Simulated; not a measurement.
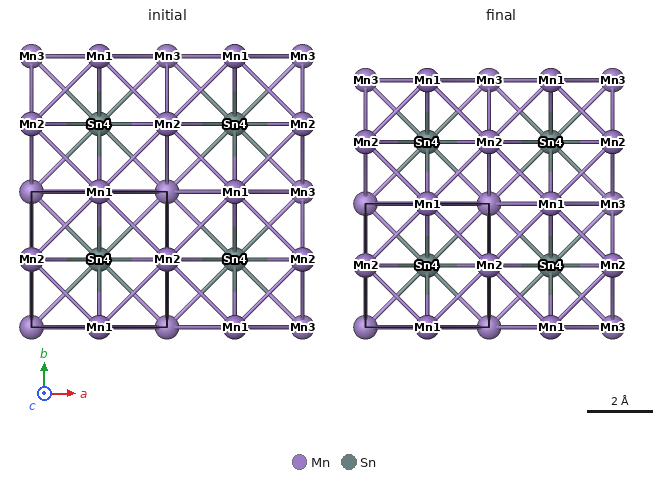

The structure of crystalline Mn3Sn (a generated structure, set up in Pm-3m) (coarse preliminary run) before (left) and after (right) a relaxation, at one scale.

Style: ball-and-stick. Shown: the cell of the calculation, repeated 2 × 2 × 1 with one cell outlined, along the c axis.

All numbers below come from DFT PBE, scalar-relativistic, plane waves, PAW. Set-up: plane-wave cutoff 420 eV; k-point mesh 4 × 4 × 4; occupations gaussian; smearing width 0.1 eV; collinear spin; cell and atoms relaxed; force threshold 0.04 eV/Å; at most 70 steps.

**Summarise the run.**

No atom moves by more than 0.005 Å relative to the cell. The drawn cell changes as follows: a = b = c 4.215 → 3.843 Å (−8.8 %); the volume changes by −24.2 %. Near-neighbour distances that change, for instance: Mn1–Sn4 2.981 → 2.718 Å, Mn1–Mn2 2.981 → 2.718 Å. The space group stays Pm-3m (No. 221). The energy falls by 0.782 eV per cell of the calculation in 5 accepted moves (6 points after the start). All forces vanish by symmetry, so only the cell relaxes. The pressure goes from −11.29 to −0.06 GPa. The SCF was repeated once at an unchanged geometry on a basis and grid sized afresh for the cell, which shifted the energy by 6.4 meV per cell of the calculation at most.

Limits of the set-up: the k-point mesh may be coarse for a cell with partly filled bands.

A run of the PBE cell relaxation behind this (4 atoms in its input) needed 42 s on one thread of Intel Xeon Platinum 8259CL (Skylake/Cascade Lake), with a peak memory of 0.44 GiB. Launch command: `dft run input.yaml --threads 1 --pin off --max-ram 2560MiB --backend cpu --events-out ev --progress --plain --runs-dir out`. The host was shared, so the time is rough. The program was a development build.
